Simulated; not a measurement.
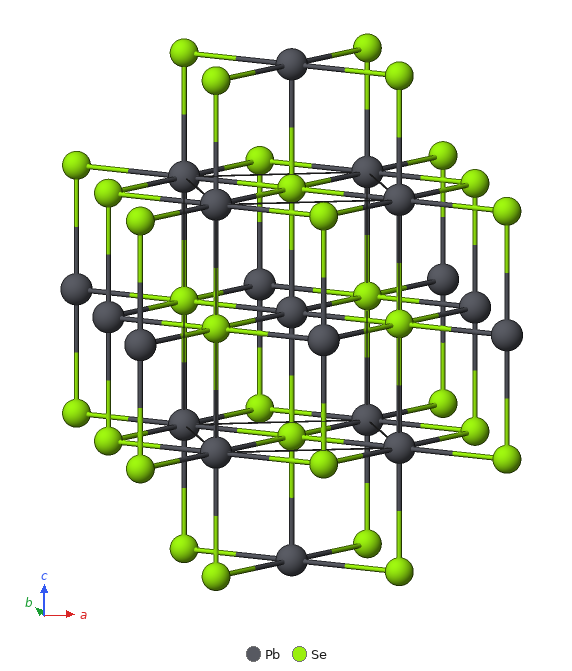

Crystal structure, ball-and-stick style, seen from a general direction. The conventional unit cell is drawn as a box. Neighbours across the faces are drawn wherever a bond reaches them.

PbSe, space group I4/mmm (No. 139), a = 4.54 Å, b = 4.54 Å, c = 6.13 Å, α = 90.00°, β = 90.00°, γ = 90.00°.

Level of theory and settings: DFT, HSE06, plane waves, PAW, a basis cut at 420 eV, k-points about 0.29 Å⁻¹ apart, no spin polarisation.

Question: Metal or not?

Answer: A semiconductor at this level, with a gap of 0.96 eV, direct.

Question: State the hydrostatic pressure.

Answer: The computed pressure is -2.9 GPa (stretched: it would shrink). The stress isn't hydrostatic: its largest component is 4.3 GPa in size.

The structure comes from a structure type filled with these elements by a generator (whether the compound takes this form wasn't checked). The cell was then strained or its atoms displaced on purpose. An electronic-structure calculation with the program was run on it.

The HSE06 single point behind this (2 atoms in its input) took 31 s of wall time on one NVIDIA H100 GPU, with 2 threads of AMD EPYC 7R13 (Zen 3). The host was shared with other jobs. The program was a development build.
